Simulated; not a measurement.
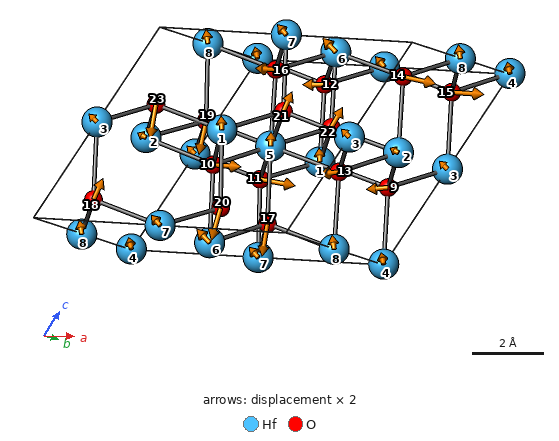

This is a relaxation of solid Hf8O15 (a generated structure, set up in P1) (coarse preliminary run). The starting structure is drawn; orange arrows show the displacements (the part carried along by the change of the cell is left out), magnified 2 times.

The picture is a ball-and-stick view of the cell of the calculation, reduced to other axes, seen from a free direction. Lengths and directions refer to the drawn axes.

Case: 1 of 16 O atoms taken out at random.

Theory: DFT PBE, scalar-relativistic, plane waves, PAW. (plane-wave cutoff 420 eV; k-point mesh 2 × 2 × 2; occupations gaussian; smearing width 0.1 eV; mesh shifted by (0.5, 0.5, 0.5); no spin polarisation; cell and atoms relaxed; force threshold 0.04 eV/Å; at most 50 steps)

**Which element moves most?**

Oxygen: up to 0.55 Å, against 0.30 Å for hafnium.

**What did the optimiser do to the structure, and how much energy did it gain?**

O11 moves most relative to the cell: 0.55 Å roughly along [2 −1 0]. By element the largest moves are O 0.55 Å, Hf 0.30 Å. Cell: a 7.209 → 7.299 Å (+1.2 %), b 7.209 → 6.941 Å (−3.7 %), c 7.209 → 7.303 Å (+1.3 %), α 60.0° → 61.6°, β 60.0° → 62.1°, γ 60.0° → 61.6°. Volume +2.7 %. Among the contacts that change: Hf6–O14 2.217 → 3.094 Å, Hf8–O19 2.202 → 2.987 Å, Hf1–O20 2.215 → 2.987 Å, Hf3–O11 2.201 → 2.971 Å. Near contacts open, among them: Hf1–O20 (2.21 → 2.99 Å), Hf3–O11 (2.20 → 2.97 Å), Hf4–O23 (2.22 → 2.99 Å), Hf5–O17 (2.21 → 2.99 Å). Bond angles that change, for instance: O10–Hf6–O22 179.2° → 153.1°, O17–Hf6–O22 111.7° → 87.3°, O16–Hf8–O17 179.2° → 155.1°. The space group (tolerance 0.01 Å) goes from P1 (No. 1) to Cm (No. 8). Over 17 accepted moves (22 points after the start) the energy falls by 53.3 meV per atom. Largest force component: 0.86 eV/Å at the start, 0.0054 eV/Å at the end. The pressure goes from −0.90 to 0.00 GPa. The line search rejected the trial steps at points 8, 13 of the run, counted from 0. At 3 points the geometry stayed and the basis and grid were re-selected for the new cell (energy shift of 2.7 meV per atom at most each time). The run took 3.6 min on 4 threads of Arm Neoverse V2, with other jobs on the host, peak memory 1.2 GiB.
